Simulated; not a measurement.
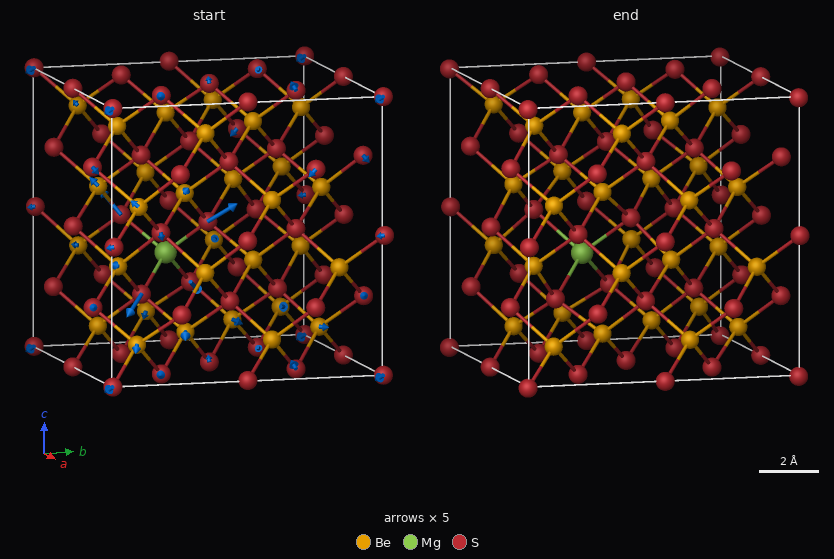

The structure of a defect cell of composition Be$_{30}$MgS$_{32}$ (cell charge +1) before (left) and after (right) a relaxation, at one scale. The blue arrows give the displacements, magnified 5 times.

Style: ball-and-stick. Shown: the cell of the calculation (origin shifted), slightly off an axis.

Method: DFT, PBEsol, PAW, plane waves. (plane-wave cutoff 420 eV; k-point mesh 1 × 1 × 1; mesh shifted by (0.25, 0.25, 0.25); collinear spin; atoms relaxed in a fixed cell; force threshold 0.03 eV/Å; at most 80 steps)

### Describe what moved and what it gained.

The largest move is that of an S atom, 0.26 Å along [2 3 2]. Largest moves by element: S 0.26 Å, Be 0.10 Å, Mg 0.03 Å. The lattice vectors keep their values. Among the contacts that change: Mg–S 2.071 → 2.337 Å, Mg–S 2.095 → 2.335 Å, Mg–S 2.131 → 2.339 Å, Be–S 2.198 → 2.071 Å. Bond angles that change, for instance: S–Be–S 110.2° → 102.9°, Be–S–Mg 111.6° → 104.4°, Be–S–Mg 110.5° → 103.4°. The energy falls by 2.106 eV per cell of the calculation in 5 geometry steps. The largest force component goes from 3 to 0.022 eV/Å. The program noted that the starting moments weren't kept.

Limits of the set-up: the cell is charged, on a uniform background, and energies carry no finite-size correction.

The PBEsol relaxation behind this (63 atoms in its input) took 91 s of wall time on 7 threads of Arm Neoverse V2. Launch command: `dft run in.yaml --threads 7 --pin off --max-ram 13300MiB --runs-dir r --events-out ev --progress --plain`. The host was shared with other jobs. The program was a development build.
